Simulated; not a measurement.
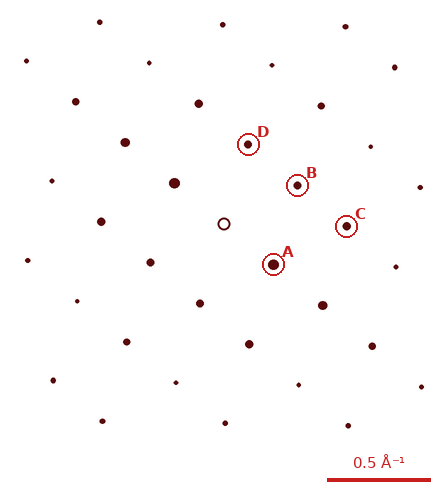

Simulated selected-area electron diffraction pattern (200 kV, kinematic approximation, thin crystal, B = 0.5 Å² for all atoms). The zone axis points towards the electron source and the pattern is seen from the source side.

FeO2, space group P4_2/mnm (No. 136), a = 4.54 Å, c = 2.96 Å. Structure: the geometry relaxed with DFT, PAW plane waves, pbesol+U; the starting structure was generated, so it need not be a known form of this composition.

Spot A is indexed -1 1 0 and spot B -1 0 1.

**Give hkl for C, D.**

C = A + B = -2 1 1 (d = 1.674 Å). D = −A + B = 0 -1 1 (d = 2.479 Å).

**Which zone axis is this?**

The cross product of A and B is parallel to [111]; every spot obeys hu + kv + lw = 0.

**What are the spacings of A and B and the angle between them?**

d(A) = 3.211 Å, d(B) = 2.479 Å, and the angle is 67.3°.

Run time: the run behind this (6 atoms in its input) took 51 s on 2 threads (processor not recorded). Command: `dft run input.yaml --threads 2 --pin off --max-ram 4096MiB --backend cpu --events-out ev --progress --plain --runs-dir out`. The program was a development build.
